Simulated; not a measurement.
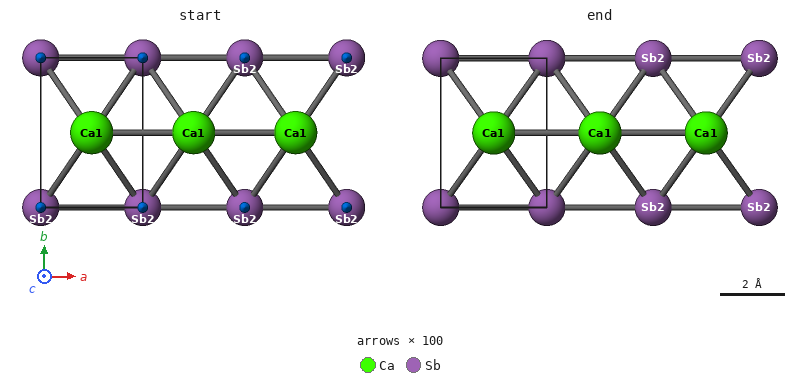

The structure of a crystal of CaSb2 (a generated structure, set up in Pmmm) before (left) and after (right) a relaxation, at one scale. The blue arrows give the displacements (the part carried along by the change of the cell is left out), magnified 100 times.

The picture is a ball-and-stick view of the cell of the calculation, repeated 3 × 1 × 1 with one cell outlined, seen along the c axis.

Level of theory: DFT PBE, scalar-relativistic, plane waves, PAW.

Input file:
```yaml
crystal:
  lattice:
    - [3.1970462884, 0.0, 0.0]
    - [0.0, 4.6919938267, 0.0]
    - [0.0, 0.0, 6.4668848282]
  atoms:
    - { symbol: Ca, position: [0.5, 0.5, 0.0] }
    - { symbol: Sb, position: [0.0, 0.0, 0.7347691077] }
    - { symbol: Sb, position: [0.0, 0.0, 0.2652308923] }
basis:
  ecutwfc: 420
kpoints:
  mp_grid: { grid: [14, 10, 8] }
hamiltonian:
  xc: pbe
scf:
  occupations: { method: gaussian, width: 0.1 }
output:
  forces: true
  stress: true
  eigenvalues: true
relax:
  adjacent_minimum: "off"
  f_tol: 0.01
  max_steps: 80
  cell: { stress_tol: 0.05 }
```

Launched with:
```bash
dft run input.yaml --threads 1 --pin off --max-ram 2048MiB --backend cpu --events-out ev --progress --plain --runs-dir out
```

Question: What changed between the two?

Answer: The largest moves relative to the cell, 0.017 Å, are those of Sb2 and Sb3. Sb3 goes along −c. Ca stays in place. Cell: a 3.197 → 3.329 Å (+4.1 %), b 4.692 → 4.675 Å (−0.4 %), c 6.467 → 6.239 Å (−3.5 %). Volume +0.1 %. Among the contacts that change: Ca1–Ca1 3.197 → 3.329 Å, Sb2–Sb2 3.197 → 3.329 Å, Sb2–Sb3 3.036 → 2.964 Å, Ca1–Sb2 3.317 → 3.304 Å. The space group stays Pmmm (No. 47). Over 4 accepted moves (5 points after the start) the energy falls by 89.5 meV per cell of the calculation. The largest force component goes from 0.0093 to 0.0007 eV/Å. The pressure goes from −0.10 to −0.02 GPa. At 1 point the geometry stayed and the basis and grid were re-selected for the new cell (energy shift of less than 0.05 meV per cell of the calculation at most each time). The run took 2.8 min on 1 thread of AMD EPYC 7R13 Processor (Zen 3), with other jobs on the host, peak memory 0.72 GiB.
